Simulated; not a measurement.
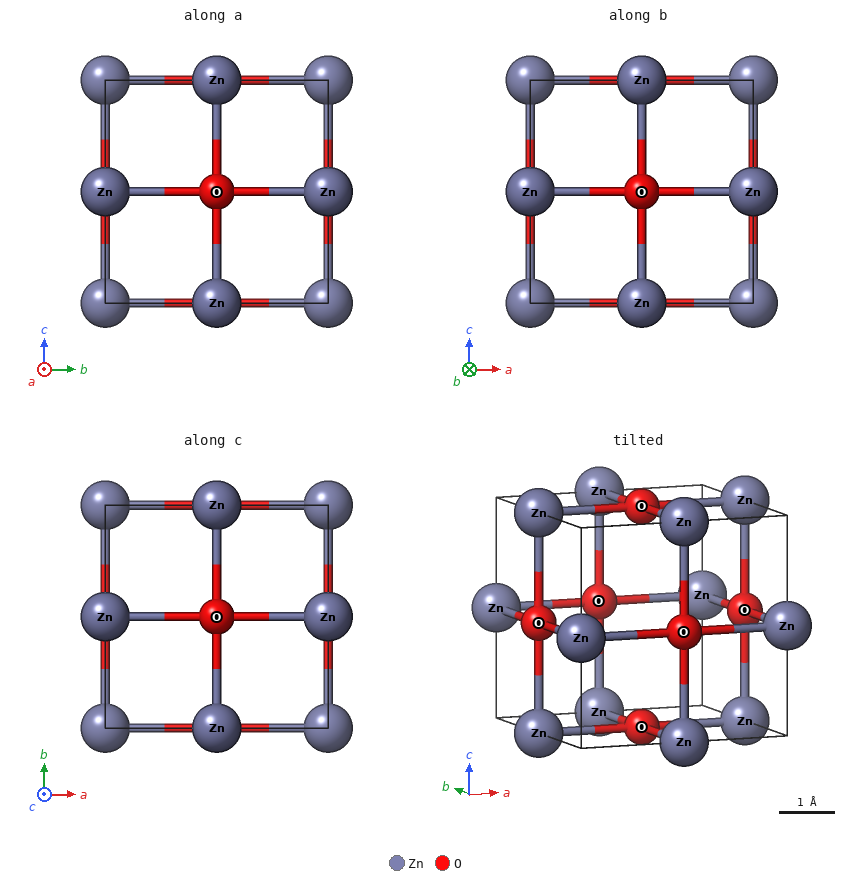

The image is a ball-and-stick drawing of a crystal, viewed along the a axis, along the b axis, along the c axis and slightly off an axis. The lines enclose the conventional unit cell; boundary atoms appear with their images.

Lattice parameters: a = 4.107 Å, b = 4.107 Å, c = 4.107 Å, α = 90.00°, β = 90.00°, γ = 90.00°. Put a along x and b in the xy plane.

Set out the cell and atoms as a POSCAR file.

Answer.
```
Zn O
1.0
     4.107    0.000    0.000
     0.000    4.107    0.000
     0.000    0.000    4.107
Zn O
3 3
Direct
  0.5000 0.0000 0.0000
  0.0000 0.5000 0.0000
  0.0000 0.0000 0.5000
  0.0000 0.5000 0.5000
  0.5000 0.0000 0.5000
  0.5000 0.5000 0.0000
```

Provenance: a random cell made by a generator, so it need not be a real form of the compound. The structure drawn was relaxed with DFT PBE, scalar-relativistic, plane waves, PAW.

Time and hardware: a run of the PBE cell relaxation behind this (6 atoms in its input) took 87 s (wall time) on one thread of Intel Xeon at 2.5 GHz (Skylake/Cascade Lake), with a peak memory of 0.43 GiB. The host was shared, and the program was a development build.
